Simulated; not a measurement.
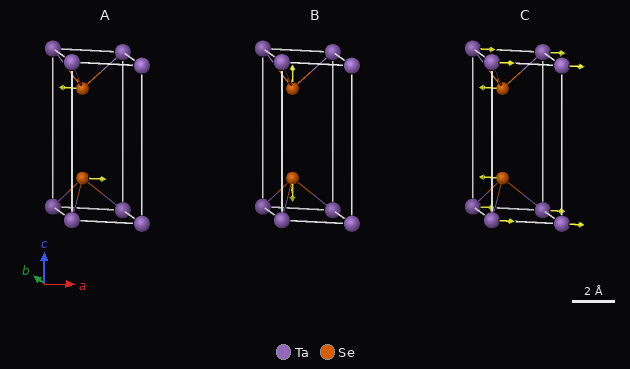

Three optical modes of crystalline TaSe$_{2}$ (a generated structure) at the zone centre, in no order (one member of each degenerate set). The yellow arrows give the relative displacements of the atoms. The picture is a ball-and-stick view of the cell of the calculation, seen slightly off an axis.

All numbers below come from an electronic-structure code, DFT PBE, scalar-relativistic, plane waves, PAW. (plane-wave cutoff 420 eV; k-point mesh 18 × 18 × 6; occupations fermi dirac; smearing width 0.15 eV; no spin polarisation)

The frequencies depend somewhat on the k-mesh and the smearing.

> Order them from the lowest to the highest frequency (imaginary ones first).

A (128 cm⁻¹), C (196 cm⁻¹), B (227 cm⁻¹). A, E″: The Ta atoms stay at rest; all motion is along a; atoms of one kind move against one another, with no net shift of their sublattice. C, E′: The Se sublattice moves against the Ta sublattice, along a; the kinetic energy is shared as Se 53 %, Ta 47 %. B, A₁′: The Ta atoms stay at rest; all motion is along c; atoms of one kind move against one another, with no net shift of their sublattice. The crystal is metallic in this run.

Limits of the set-up: without a dispersion correction the spacing of layers or molecules that only dispersion holds together is unreliable.
